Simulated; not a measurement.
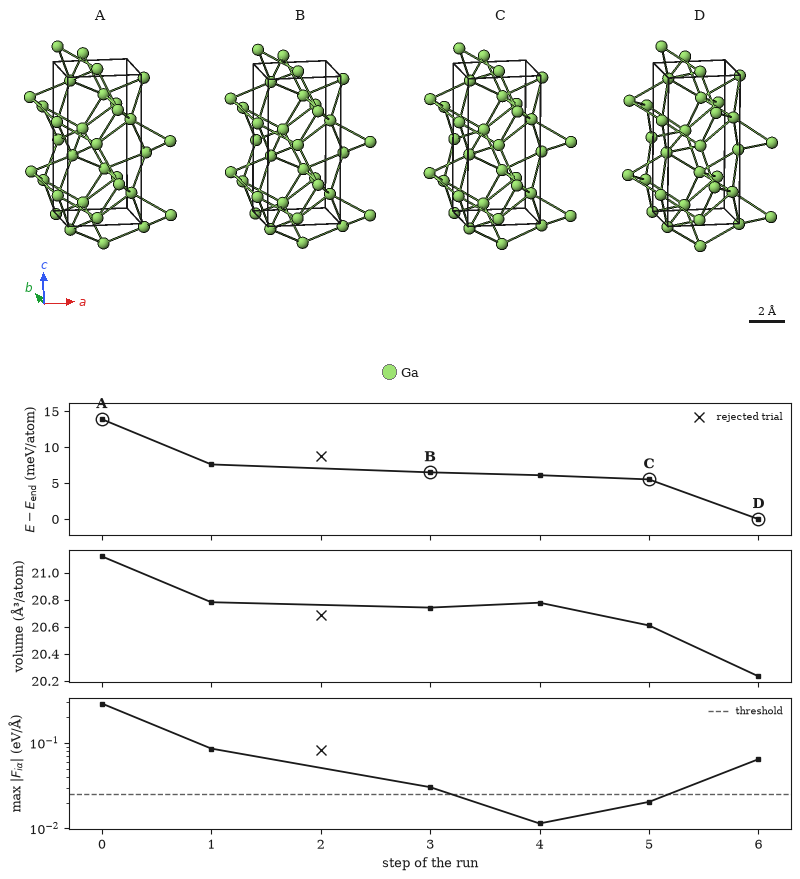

Frames of a relaxation of solid Ga (a generated structure, set up in P1) (coarse preliminary run), marked on the history of the run. The picture is a ball-and-stick view of the cell of the calculation, seen slightly off an axis.

These are results of an electronic-structure code, DFT PBE, scalar-relativistic, plane waves, PAW, not measurements.

The input:
```yaml
crystal:
  lattice:
    - [-4.4022855358, 0.0159560073, -0.0315492172]
    - [-0.0315492172, -0.0099604696, -4.2981472313]
    - [0.0319120146, -8.930496941, -0.0199209392]
  atoms:
    - { symbol: Ga, position: [0.1102841169, 0.3848159887, 0.9360263748] }
    - { symbol: Ga, position: [0.1367986979, 0.3640920145, 0.4370595405] }
    - { symbol: Ga, position: [0.6110895108, 0.6362047057, 0.8084156825] }
    - { symbol: Ga, position: [0.6271449893, 0.6316326183, 0.3096225977] }
    - { symbol: Ga, position: [0.8787536437, 0.1228627687, 0.6900861895] }
    - { symbol: Ga, position: [0.8886733371, 0.1211242304, 0.1962345048] }
    - { symbol: Ga, position: [0.3689662055, 0.8670514527, 0.5595897427] }
    - { symbol: Ga, position: [0.3782894986, 0.872216221, 0.0629653675] }
basis:
  ecutwfc: 420
kpoints:
  mp_grid: { grid: [6, 6, 4] }
hamiltonian:
  xc: pbe
scf:
  occupations: { method: gaussian, width: 0.2 }
  lower_state_search: "off"
output:
  forces: true
  stress: true
  eigenvalues: true
relax:
  adjacent_minimum: "off"
  f_tol: 0.025
  max_steps: 60
  cell: { stress_tol: 0.25 }
```

Run as
```bash
dft run input.yaml --threads 1 --pin off --max-ram 2560MiB --backend cpu --events-out ev --progress --plain --runs-dir out
```

Question: Describe the path.

Answer: The run was cut off at its time limit before the relaxation converged, so the last structure is only a point on the way. The atom that moves furthest relative to the cell is Ga2 (0.39 Å along [−3 2 1]). The volume changes by −4.2 %, with a 4.402 → 4.273 Å (−2.9 %), b 4.298 → 4.260 Å (−0.9 %), c 8.931 → 8.893 Å (−0.4 %), α 89.7° → 90.2°, β 90.4° → 89.8°, γ 89.2° → 90.6°. Some distances before and after: Ga2–Ga7 2.590 → 2.769 Å, Ga1–Ga6 2.771 → 2.647 Å, Ga4–Ga6 2.616 → 2.728 Å, Ga2–Ga5 2.743 → 2.635 Å. Among the angles between lasting bonds that change: Ga4–Ga2–Ga5 98.8° → 115.7°, Ga4–Ga2–Ga7 102.6° → 86.1°, Ga2–Ga5–Ga7 98.6° → 82.5°. The space group stays P1 (No. 1). The energy falls by 13.9 meV per atom in 5 accepted moves (6 points after the start). Largest force component: 0.29 eV/Å at the start, 0.064 eV/Å at the end. Pressure: −0.61 GPa at the start and 0.30 GPa at the end. The line search rejected the trial step at point 2 of the run, counted from 0. From step 0 to 3: Ga2 moves most (0.09 Å), volume −1.8 %, energy −7.4 meV per atom. From step 3 to 5: Ga2 moves most (0.11 Å), volume −0.6 %, energy −1.0 meV per atom. From step 5 to 6: Ga2 moves most (0.19 Å), volume −1.8 %, energy −5.5 meV per atom.

| step | E − E(0), meV/atom | largest force component, eV/Å | pressure, GPa | volume, Å³/atom | note |
| --- | --- | --- | --- | --- | --- |
| 0 | 0.00 | 0.2873 | -0.61 | 21.121 |  |
| 1 | -6.30 | 0.0856 | -0.07 | 20.782 |  |
| 2 | -5.11 | 0.0830 | 0.10 | 20.690 | rejected |
| 3 | -7.40 | 0.0303 | -0.03 | 20.743 |  |
| 4 | -7.80 | 0.0114 | -0.17 | 20.779 |  |
| 5 | -8.39 | 0.0204 | 0.11 | 20.611 |  |
| 6 | -13.92 | 0.0643 | 0.30 | 20.235 |  |

The PBE cell relaxation behind this (8 atoms in its input) was stopped at its time limit after 9.6 min of wall time on one thread of Arm Neoverse V2, with a peak memory of 0.76 GiB. The host was shared, so the time is rough. The program was a development build.
